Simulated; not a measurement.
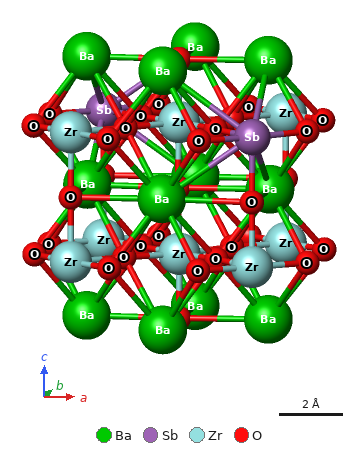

Starting structure of a defect cell of composition Ba8SbZr7O24. Style: ball-and-stick. Shown: the atoms within 5.8 Å of the atom that moves most (axes of the conventional cell (2 times the calculation's cell)), slightly off an axis. Lengths and directions refer to the drawn axes.

The calculation used DFT, PBEsol, PAW, plane waves.

The input:
```yaml
crystal:
  lattice:
    - [8.361961, 0.000000, 0.000000]
    - [0.000000, 8.361961, 0.000000]
    - [0.000000, 0.000000, 8.361961]
  atoms:
    - { symbol: Ba, position: [0.999596, 0.001565, 0.998462] }
    - { symbol: Ba, position: [0.000319, 0.004360, 0.496731] }
    - { symbol: Ba, position: [0.001412, 0.495661, 0.001978] }
    - { symbol: Ba, position: [0.996775, 0.499310, 0.496390] }
    - { symbol: Ba, position: [0.501375, 0.002199, 0.000242] }
    - { symbol: Ba, position: [0.499721, 0.998825, 0.501624] }
    - { symbol: Ba, position: [0.496729, 0.499993, 0.996058] }
    - { symbol: Ba, position: [0.498682, 0.500513, 0.500126] }
    - { symbol: Sb, position: [0.248118, 0.247460, 0.248323], spin: 0.143 }
    - { symbol: Zr, position: [0.253303, 0.252713, 0.746347] }
    - { symbol: Zr, position: [0.246719, 0.746814, 0.248254] }
    - { symbol: Zr, position: [0.249513, 0.745647, 0.754926] }
    - { symbol: Zr, position: [0.745194, 0.252331, 0.246344] }
    - { symbol: Zr, position: [0.751330, 0.249838, 0.745491] }
    - { symbol: Zr, position: [0.751754, 0.750390, 0.250321] }
    - { symbol: Zr, position: [0.747432, 0.750408, 0.750694] }
    - { symbol: O, position: [0.250933, 0.250880, 0.996667], spin: 0.143 }
    - { symbol: O, position: [0.247365, 0.249264, 0.499930], spin: 0.143 }
    - { symbol: O, position: [0.252490, 0.749724, 0.999850] }
    - { symbol: O, position: [0.246047, 0.747915, 0.503244] }
    - { symbol: O, position: [0.746138, 0.250915, 0.003562] }
    - { symbol: O, position: [0.748812, 0.249972, 0.498301] }
    - { symbol: O, position: [0.755745, 0.751082, 0.997816] }
    - { symbol: O, position: [0.752717, 0.752667, 0.497920] }
    - { symbol: O, position: [0.997321, 0.250604, 0.251296], spin: 0.143 }
    - { symbol: O, position: [0.001796, 0.249482, 0.750388] }
    - { symbol: O, position: [0.992959, 0.750178, 0.251140] }
    - { symbol: O, position: [0.997836, 0.749875, 0.747794] }
    - { symbol: O, position: [0.502038, 0.251798, 0.250279], spin: 0.143 }
    - { symbol: O, position: [0.496336, 0.250824, 0.750806] }
    - { symbol: O, position: [0.499919, 0.745392, 0.254036] }
    - { symbol: O, position: [0.499632, 0.753433, 0.747196] }
    - { symbol: O, position: [0.245766, 0.995857, 0.247816], spin: 0.143 }
    - { symbol: O, position: [0.249577, 0.999903, 0.744570] }
    - { symbol: O, position: [0.250234, 0.502403, 0.250749], spin: 0.143 }
    - { symbol: O, position: [0.249651, 0.497011, 0.751407] }
    - { symbol: O, position: [0.748699, 0.002695, 0.251972] }
    - { symbol: O, position: [0.749219, 0.999047, 0.747476] }
    - { symbol: O, position: [0.746319, 0.502855, 0.252318] }
    - { symbol: O, position: [0.749545, 0.498118, 0.753661] }
  symmetry: { detect: false }
kpoints:
  mp_grid: { grid: [1, 1, 1], shift: [0.25, 0.25, 0.25] }
hamiltonian:
  xc: pbesol
magnetization:
  spin_polarized: true
scf:
  occupations: { method: fermi_dirac, width: 0.01 }
relax:
  f_tol: 0.03
  max_steps: 80
  escape_saddle: false
  adjacent_minimum: "off"
output:
  forces: true
  eigenvalues: true
  populations: true
```

Launched with:
```bash
dft run in.yaml --threads 8 --pin off --max-ram 13300MiB --runs-dir r --events-out ev --progress --plain
```

Predict the outcome.

Answer. The energy falls by 0.349 eV per cell of the calculation in 5 accepted moves (6 points after the start). The largest force component goes from 1.3 to 0.0079 eV/Å. The line search rejected the trial step at point 1 of the run, counted from 0. The largest move is that of O34, 0.25 Å along [2 −1 0]. Largest moves by element: O 0.25 Å, Zr 0.06 Å, Ba 0.06 Å, Sb 0.03 Å. The cell doesn't change. Near-neighbour distances that change, for instance: Ba7–O36 2.908 → 3.150 Å, Ba4–O36 3.003 → 2.765 Å, Ba2–O34 2.939 → 3.150 Å, Ba6–O33 3.002 → 3.197 Å. Among the angles between lasting bonds that change: Sb9–O17–Zr10 179.6° → 167.9°, Zr10–O36–Zr12 179.1° → 168.3°, Sb9–O18–Zr10 178.4° → 168.0°.

The structure at the end:

```xyz
40
Lattice="8.3620 0.0000 0.0000 0.0000 8.3620 0.0000 0.0000 0.0000 8.3620" Properties=species:S:1:pos:R:3 pbc="T T T"
Ba    8.3379    0.0019    8.3391
Ba    8.3539    8.3519    4.1861
Ba    8.3481    4.1846    8.3598
Ba    8.3485    4.1896    4.1758
Ba    4.1802    8.3532    8.3600
Ba    4.1797    8.3587    4.1760
Ba    4.1751    4.1910    8.3495
Ba    4.1906    4.1784    4.1956
Sb    2.0832    2.0905    2.0869
Zr    2.0831    2.0906    6.2679
Zr    2.0834    6.2714    2.0869
Zr    2.0834    6.2713    6.2678
Zr    6.2643    2.0903    2.0868
Zr    6.2641    2.0903    6.2678
Zr    6.2642    6.2713    2.0866
Zr    6.2640    6.2713    6.2674
O     2.0861    2.3113    8.3324
O     2.0804    1.8715    4.2032
O     2.0855    6.0761    8.3566
O     2.0819    6.4676    4.1792
O     6.2718    1.9337    8.3564
O     6.2565    2.2473    4.1790
O     6.2650    6.4273    8.3572
O     6.2627    6.1147    4.1779
O     8.3294    2.2334    2.1035
O     8.3532    2.0001    6.2638
O     8.3530    6.1467    2.0852
O     8.3540    6.3612    6.2718
O     4.1992    1.9477    2.0718
O     4.1751    2.1804    6.2715
O     4.1752    6.3957    2.0879
O     4.1743    6.1820    6.2639
O     1.9556    8.3344    1.8799
O     2.1684    8.3603    6.4639
O     2.2106    4.2088    2.2951
O     1.9981    4.1829    6.0722
O     6.3867    8.3601    2.2409
O     6.1784    8.3601    6.1142
O     6.1410    4.1824    1.9320
O     6.3493    4.1825    6.4211
```

The end point in the same view:

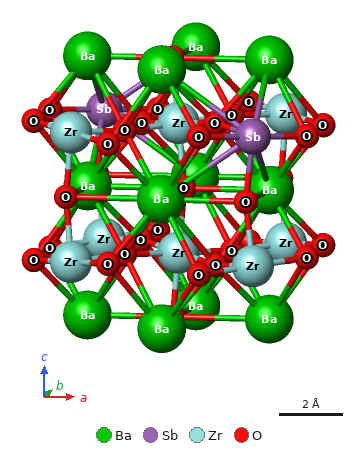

Limits of the set-up: the periodic images lie only 8.4 Å apart, so the values are limited by the cell's size.

Run time: the PBEsol relaxation behind this (40 atoms in its input) took 29 s of wall time on 8 threads of Intel Xeon 6975P-C. The host was shared, and the program was a development build.
